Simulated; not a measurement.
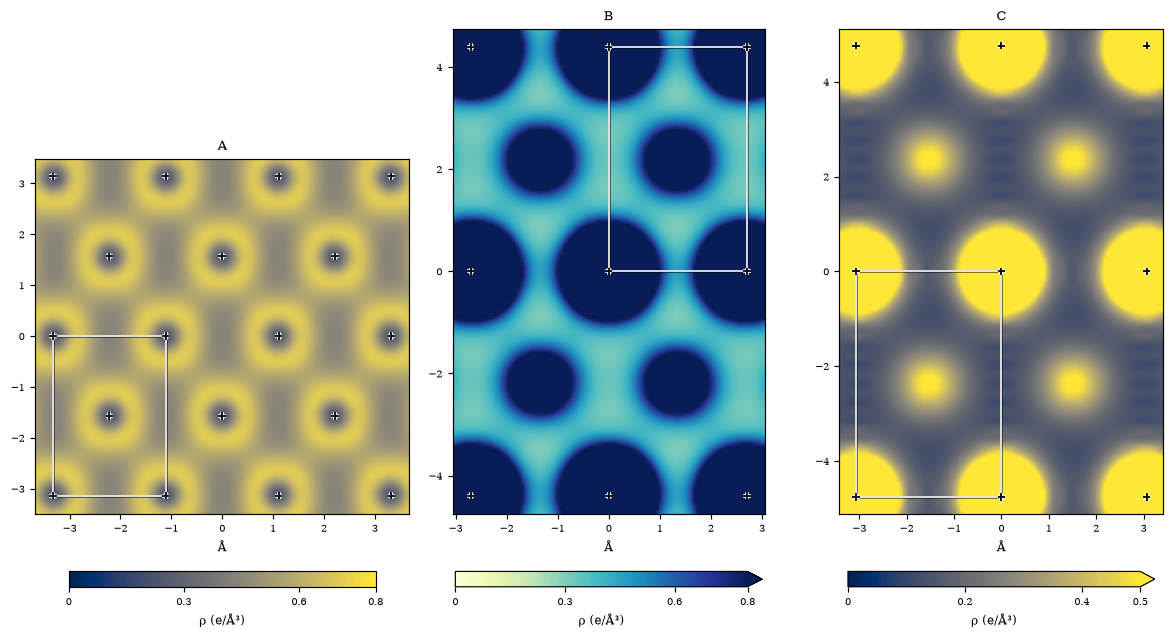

The valence electron density of 3 systems, each on a plane through atoms (crosses mark nuclei in the plane).

These are results of an electronic-structure code, DFT, LDA (PW92), plane waves (420 eV) with PAW, scalar-relativistic, not measurements.

System 1: Ir, the (100) plane of the conventional cell. Space group P6₃/mmc; set up as Ir, hcp; a generated structure, not necessarily the stable one; a base cell at its own volume; computed without spin polarisation.

```yaml
crystal:
  lattice:
    - [2.70530, 0.00000, 0.00000]
    - [-1.35265, 2.34286, 0.00000]
    - [0.00000, 0.00000, 4.39105]
  atoms:
    - { symbol: Ir, position: [0.33333, 0.66667, 0.25000] }
    - { symbol: Ir, position: [0.66667, 0.33333, 0.75000] }
```

System 2: B, the (11̄0) plane of the conventional cell. Space group Im-3m; set up as B, bcc; a generated structure, not necessarily the stable one; changed on purpose from its base cell (volume × 0.92); computed pressure about 25 GPa in this cell; computed without spin polarisation.

```xyz
2
Lattice="2.2186 0.0000 0.0000 0.0000 2.2186 0.0000 0.0000 0.0000 2.2186" Properties=species:S:1:pos:R:3 pbc="T T T"
B     0.0000    0.0000    0.0000
B     1.1093    1.1093    1.1093
```

System 3: Ge, the (100) plane of the conventional cell. Space group P6₃/mmc; set up as Ge, hcp; a generated structure, not necessarily the stable one; changed on purpose from its base cell (volume × 1.08); computed pressure about −5 GPa in this cell.

```
Ge
1.0
     3.06637    0.00000    0.00000
    -1.53319    2.65556    0.00000
     0.00000    0.00000    4.76051
Ge
2
Cartesian
  0.0000 1.7704 1.1901
  1.5332 0.8852 3.5704
```

### Match each panel to its system.

Panel A is system 2, B: the plane holds B. B–B (1.92 Å): the density is about 0.58 e/Å³ at the midpoint. Panel B is system 1, Ir: the plane holds Ir. Ir–Ir (2.71 Å): ρ at the midpoint is about 0.46 e/Å³. Panel C is system 3, Ge: the plane holds Ge. Ge–Ge (3.07 Å): ρ at the midpoint is about 0.16 e/Å³.

Cost: 3 timed runs behind this took 0.48 to 1.3 s of wall time each, on 2 threads of AMD EPYC 9R45 (Zen 5) or Intel Xeon 6975P-C (Granite Rapids). The hosts were shared with other jobs. The program was a development build.
